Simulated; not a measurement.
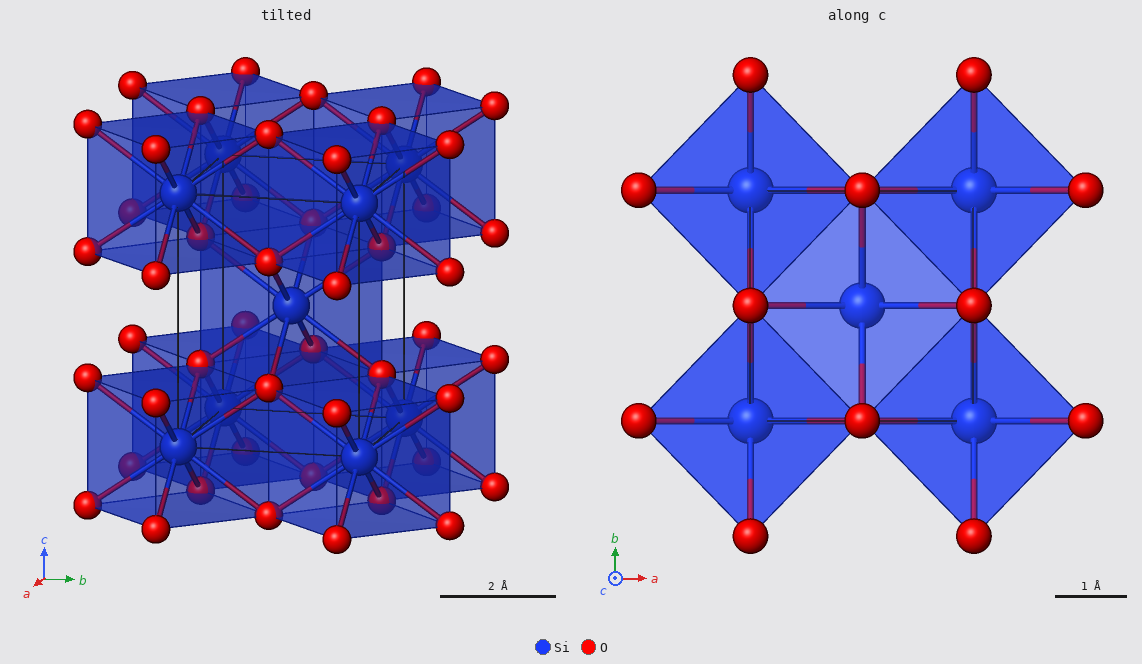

The image is a polyhedral drawing of a crystal, viewed slightly off an axis and along the c axis. Thin lines show the conventional unit cell, with boundary atoms drawn in all their periodic places. Some atoms of the next cells are drawn as well.

SiO2, space group Immm (No. 71), a = 3.151 Å, b = 3.253 Å, c = 4.528 Å, α = 90.00°, β = 90.00°, γ = 90.00°. Its origin is a structure type filled with these elements by a generator (whether the compound takes this form wasn't checked). The cell was then strained or its atoms displaced on purpose. A calculation with the program used it as input.

This one geometry was computed with an electronic-structure code (DFT, plane waves, PAW) at three levels of theory: r2SCAN, PBE and HSE06. It was relaxed with r2SCAN and then strained.

### Which level gives the highest pressure at this volume, and what does that say about its equilibrium volume?

Highest: PBE (10.2 GPa), which points to the largest equilibrium volume. Lowest, with the smallest volume: HSE06 (-3.9 GPa). Levels within 0.5 GPa of each other can't be told apart.

### How does the band gap change with the level of theory?

PBE: a gap of 2.11 eV, direct; r2SCAN: a gap of 2.74 eV, indirect, though the smallest direct gap is only 2 meV larger; HSE06: a gap of 3.62 eV, indirect, though the smallest direct gap is only 1 meV larger.

### Collect the results in a table.

| level | cutoff (eV) | k-mesh of the run's cell | gap (eV) | pressure (GPa) |
| --- | --- | --- | --- | --- |
| r2SCAN | 500 | 10×10×10 | 2.74 | 0.3 |
| PBE | 420 | 10×10×10 | 2.11 | 10.2 |
| HSE06 | 420 | 6×6×6 | 3.62 | -3.9 |

Gaps are taken on the k-mesh, the band path or extra points of each run.

Wall-clock times with 3 atoms in the input: PBE single point, 1.3 s; r2SCAN single point, 2.4 s; HSE06 single point, 19 s. They ran on 4 threads (processor not recorded). The times give a sense of scale, and aren't a controlled comparison. The program was a development build.
